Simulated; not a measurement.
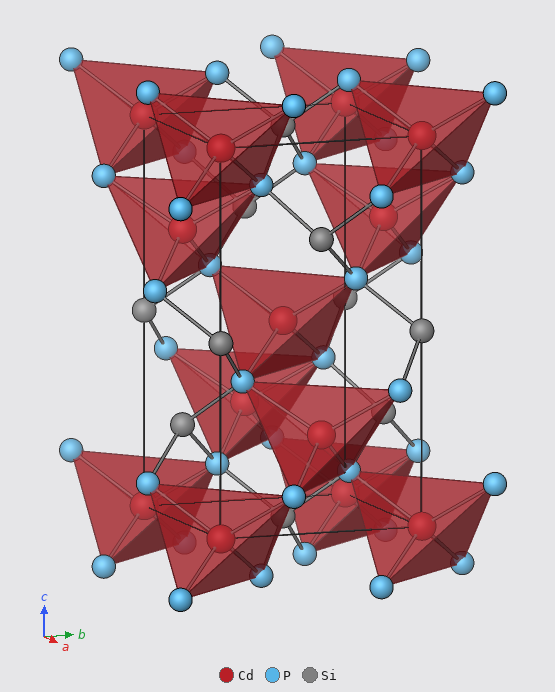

A polyhedral picture of a crystal structure, seen slightly off an axis. The parallelepiped is the conventional unit cell. Some neighbours outside the box are added.

CdSiP₂, chalcopyrite, space group I-42d (No. 122), a = 5.694 Å, b = 5.694 Å, c = 10.484 Å, α = 90.00°, β = 90.00°, γ = 90.00°. Its origin is a structure type filled with these elements by a generator (whether the compound takes this form wasn't checked). Earlier steps of the study may have refined or changed the cell and positions. It was the input of a calculation with the program.

This one geometry was computed with an electronic-structure code (DFT, plane waves, PAW) at five levels of theory: r2SCAN, HSE06, PBE0, PBE with spin-orbit coupling and PBE. It was relaxed beforehand with r2SCAN.

Which level gives the highest pressure at this volume, and what does that say about its equilibrium volume?

Highest: PBE with spin-orbit coupling (1.5 GPa) and PBE (1.6 GPa), which points to the largest equilibrium volume. Lowest, with the smallest volume: r2SCAN (0.0 GPa), HSE06 (0.0 GPa) and PBE0 (-0.2 GPa). Levels within 0.5 GPa of each other can't be told apart.

How does the band gap change with the level of theory?

PBE with spin-orbit coupling: a gap of 1.37 eV, direct; PBE: a gap of 1.37 eV, direct; r2SCAN: a gap of 1.61 eV, direct; HSE06: a gap of 2.01 eV, direct; PBE0: a gap of 2.67 eV, direct.

Collect the results in a table.

| level | cutoff (eV) | k-mesh of the run's cell | gap (eV) | pressure (GPa) |
| --- | --- | --- | --- | --- |
| r2SCAN | 500 | 6×6×6 | 1.61 | 0.0 |
| HSE06 | 420 | 4×4×4 | 2.01 | 0.0 |
| PBE0 | 420 | 4×4×4 | 2.67 | -0.2 |
| PBE with spin-orbit coupling | 420 | 6×6×6 | 1.37 | 1.5 |
| PBE | 420 | 6×6×6 | 1.37 | 1.6 |

Gaps are taken on the k-mesh, the band path or extra points of each run.

Wall-clock times with 8 atoms in the input, where recorded: PBE band structure, 25 s; r2SCAN single point, 28 s. They ran on 2 threads (processor not recorded). Launch command: `dft run input.yaml --threads 2 --pin off --max-ram 29491MiB --backend cpu --events-out ev --progress --plain --runs-dir out`. The times give a sense of scale, and aren't a controlled comparison. The program was a development build.
